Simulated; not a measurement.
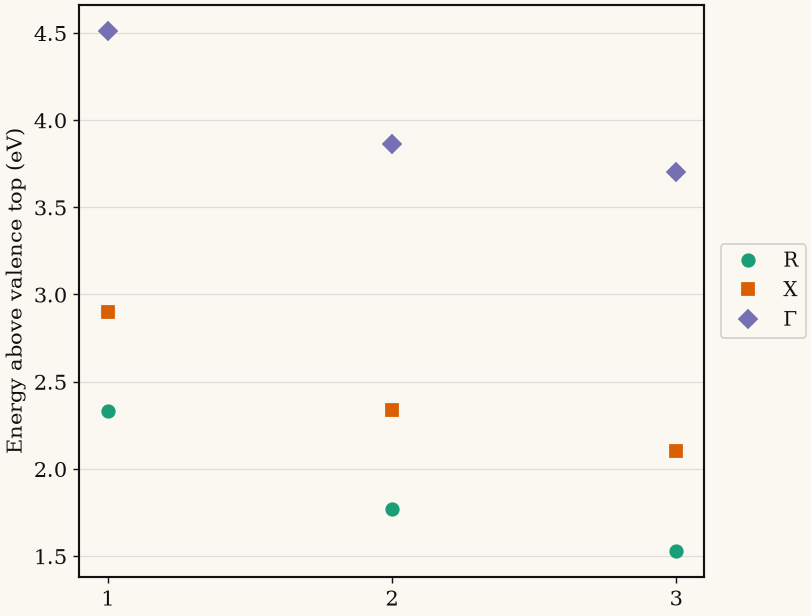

Lowest conduction level at each named k point, counted from the valence-band top at R, by several methods on one cell of cubic perovskite-type CsSnF3, space group Pm-3m (No. 221), 5 atoms in the cell, relaxed with r2SCAN; cubic a = 4.734 Å. All runs are without spin-orbit coupling and carry no moments.

> Which column is which method? They are r2SCAN, PBE and HSE06.

1 is HSE06; 2 is r2SCAN; 3 is PBE.

```
method  program  R (eV)  X (eV)  Γ (eV)
   PBE  unnamed    1.53    2.10    3.70
r2SCAN  unnamed    1.77    2.34    3.86
 HSE06  unnamed    2.33    2.90    4.51
```

> Does HSE06 shift these levels rigidly from PBE?

The shifts are +0.80 eV at R, +0.80 eV at X and +0.81 eV at Γ, and at points that aren't plotted +0.87 eV (M): over the named points that both runs hold, a spread of 0.07 eV on a mean of 0.82 eV, so one shift describes them well.

Settings. PBE: built-in PAW set, 6×6×6 k mesh, 420 eV cutoff, Fermi-Dirac smearing of 0.02 eV. r2SCAN: built-in PAW set, 6×6×6 k mesh, 500 eV cutoff, fixed occupations. HSE06: built-in PAW set, 4×4×4 k mesh, 420 eV cutoff, fixed occupations.

The cell was built by a generator and needn't be a form met in nature. LDA, GGA and most meta-GGA functionals understate gaps. r2SCAN and HSE06: the PAW data sets were made with another functional. HSE06: the k mesh is thin for exact exchange.

Wall times with 5 atoms in the input: PBE single point, 1.3 s; r2SCAN single point, 3.3 s; HSE06 single point, 39 s. They ran on 4 threads of Arm Neoverse V1. Launch command: `dft run input.yaml --threads 4 --pin off --max-ram 4608MiB --backend cpu --events-out ev --progress --plain --runs-dir out`. The times give a sense of scale, and aren't a controlled comparison. The hosts were shared, so the times are rough. The program was a development build.
